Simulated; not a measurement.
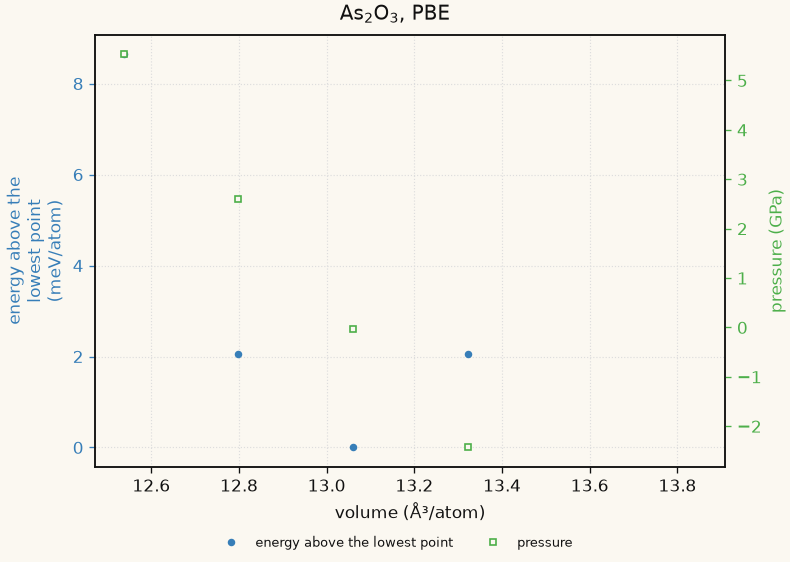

The figure shows the energy above the lowest point and pressure against volume for As₂O₃, space group Pn-3m (No. 224) (one of a set of cubic test structures, which need not be the stable phase).

How it was computed, with a development build: equation of state of a cubic crystal from periodic Kohn-Sham density functional theory without spin, third-order Birch-Murnaghan fit to the free energies; pressure corrected for the finite basis. Level: PBE.

| setting | value |
| --- | --- |
| structure type | cubic X2O3 |
| atoms in cell | 10 |
| space group number | 224 |
| lattice centring | simple cubic |
| k mesh | 11×11×11 |
| occupation method | Fermi–Dirac |
| occupation width | 0.06123 eV |
| wave cutoff | 700 eV |
| datasets | hard PAW |
| density tolerance | 1e−09 eV |
| bands | 58 |
| density cutoff ratio | 4 |
| search for lower states | default |

The points at volume 13.58 Å³/atom and 13.84 Å³/atom are left out of the plot. What values does the calculation give there?

```tsv
volume (Å³/atom)	energy above the lowest point (meV/atom)	pressure (GPa)
13.58	7.8	-4.6
13.84	16.9	-6.5
```

Keep in mind: cubic model structure, not the ambient form; modest k-mesh, values are not fully converged in k.
